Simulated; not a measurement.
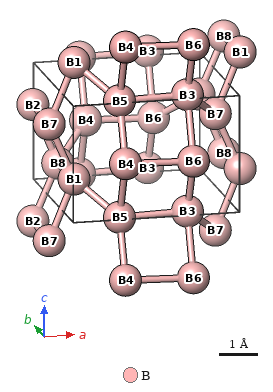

This is the input geometry for a relaxation of a crystal of B (a generated structure, set up in P4_322). The picture is a ball-and-stick view of the cell of the calculation, seen slightly off an axis.

Theory: DFT PBE, scalar-relativistic, plane waves, PAW.

The input:
```yaml
crystal:
  lattice:
    - [4.5376852352, 0.0, 0.0]
    - [0.0, 4.5376852352, 0.0]
    - [0.0, 0.0, 3.2090156828]
  atoms:
    - { symbol: B, position: [0.0748087547, 0.2956321498, 0.2576690549] }
    - { symbol: B, position: [0.9251912453, 0.7043678502, 0.7576690549] }
    - { symbol: B, position: [0.7043678502, 0.0748087547, 0.0076690549] }
    - { symbol: B, position: [0.2956321498, 0.9251912453, 0.5076690549] }
    - { symbol: B, position: [0.2956321498, 0.0748087547, 0.9923309451] }
    - { symbol: B, position: [0.7043678502, 0.9251912453, 0.4923309451] }
    - { symbol: B, position: [0.9251912453, 0.2956321498, 0.7423309451] }
    - { symbol: B, position: [0.0748087547, 0.7043678502, 0.2423309451] }
basis:
  ecutwfc: 420
kpoints:
  mp_grid: { grid: [8, 8, 12] }
hamiltonian:
  xc: pbe
scf:
  occupations: { method: gaussian, width: 0.01 }
output:
  forces: true
  stress: true
  eigenvalues: true
relax:
  adjacent_minimum: "off"
  f_tol: 0.01
  max_steps: 80
  cell: { stress_tol: 0.05 }
```

Launched with:
```bash
dft run input.yaml --threads 1 --pin off --max-ram 2560MiB --backend cpu --events-out ev --progress --plain --runs-dir out
```

Q: Predict the outcome.

A: The energy falls by 1.7 meV per atom in 6 accepted moves (8 points after the start). Largest force component: 0.13 eV/Å at the start, 0.00029 eV/Å at the end. Pressure: −0.19 GPa at the start and 0.00 GPa at the end. At 2 points the geometry stayed and the basis and grid were re-selected for the new cell (energy shift of 0.1 meV per atom at most each time). The largest moves relative to the cell, 0.008 Å, are those of 8 atoms (B1, B2, B3, B4 and others). B2 goes roughly along [−1 −3 −2]. The drawn cell changes as follows: a = b 4.538 → 4.498 Å (−0.9 %), c 3.209 → 3.237 Å (+0.9 %); the volume changes by −0.9 %. Near-neighbour distances that change, for instance: B1–B8 1.855 → 1.826 Å, B1–B7 1.697 → 1.715 Å, B1–B7 (another image) 1.788 → 1.793 Å, B1–B5 1.653 → 1.649 Å. The space group stays P4_322 (No. 95). Cost: 100 s on 1 thread of Arm Neoverse V2, with other jobs on the host, peak memory 0.38 GiB.

Step by step:

```tsv
step	E − E(0), meV/atom	largest force component, eV/Å	pressure, GPa	volume, Å³/atom	note
0	0.00	0.1298	-0.19	8.259	
1	-0.80	0.0843	-0.19	8.241	
2	-1.66	0.0746	0.46	8.159	
3	-1.65	0.0493	0.00	8.183	
4	-1.76	0.0170	0.00	8.186	
5	-1.76	0.0010	-0.01	8.189	
6	-1.67	0.0014	-0.02	8.189	same geometry, new basis
7	-1.67	0.0003	0.00	8.186	
8	-1.67	0.0003	0.00	8.186	same geometry, new basis
```

The structure at the end:

```
CELL_PARAMETERS angstrom
4.49810 0.00000 0.00000
0.00000 4.49810 0.00000
0.00000 0.00000 3.23679
ATOMIC_POSITIONS crystal
B 0.07513 0.29709 0.25654
B 0.92487 0.70291 0.75654
B 0.70291 0.07513 0.00654
B 0.29709 0.92487 0.50654
B 0.29709 0.07513 0.99346
B 0.70291 0.92487 0.49346
B 0.92487 0.29709 0.74346
B 0.07513 0.70291 0.24346
```

After the run, drawn alike:

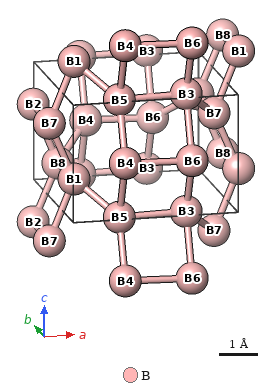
